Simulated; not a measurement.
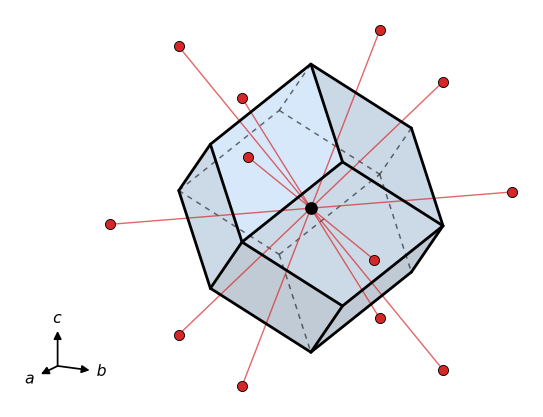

For Yb, coordinates from a relaxation with DFT, revPBE, plane waves (420 eV) with PAW, scalar-relativistic; the starting structure was generated, so it need not be a known form of this composition: the Wigner–Seitz cell of the crystal's lattice, with lines to the lattice points that define its faces. Geometry calculated from the standardised cell; symmetry tolerance 0.002 Å.

a = 8.874 Å, b = 8.874 Å, c = 8.874 Å, α = 90.00°, β = 90.00°, γ = 90.00°; lattice centring F.

### What is the cell's combinatorial type?

A rhombic dodecahedron: 12 faces (12 with 4 edges), 24 edges, 14 vertices. Its volume is that of the primitive cell, 174.7 Å³.

### Which lattice vectors do the faces bisect?

| example | length (Å) | faces | edges of each | area (Å²) |
| --- | --- | --- | --- | --- |
| 1/2 a + 1/2 b | 6.27 | 12 | 4 | 13.9 |

Time and hardware: the revPBE relaxation behind this (2 atoms in its input) took 15 s (wall time) on 2 threads (processor not recorded). The program was a development build.
